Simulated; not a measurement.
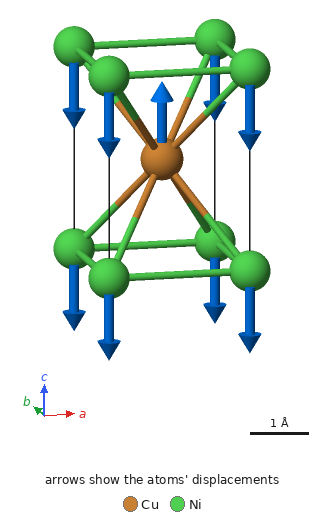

Normal modes of crystalline CuNi (a generated structure), space group P4/mmm (No. 123), at the zone centre. The optical levels lie at 189 (×2), 269 cm⁻¹. One mode is drawn. Displacements are drawn as blue arrows; their common scale and sign are arbitrary. A ball-and-stick model of the cell of the calculation, seen slightly off an axis.

These are results of DFT PBE, scalar-relativistic, plane waves, PAW, not measurements. (plane-wave cutoff 420 eV; k-point mesh 22 × 22 × 16; occupations fermi dirac; smearing width 0.15 eV; no spin polarisation)

The frequencies depend somewhat on the k-mesh and the smearing.

**To which level does it belong?**

The level at 269 cm⁻¹. This is the A₂u mode, the highest optical level, infrared-active by symmetry. The Ni sublattice moves against the Cu sublattice, along c; the kinetic energy is shared as Ni 52 %, Cu 48 %. The crystal is a metal, so free carriers screen the infrared response.

The PBE phonon run behind this took 17 min on one thread of AMD EPYC (Zen 3), with a peak memory of 1.7 GiB. Command: `dft run input.yaml --threads 1 --pin off --max-ram 2560MiB --backend cpu --events-out ev --progress --plain --runs-dir out`. The host was shared with other jobs. The program was a development build.
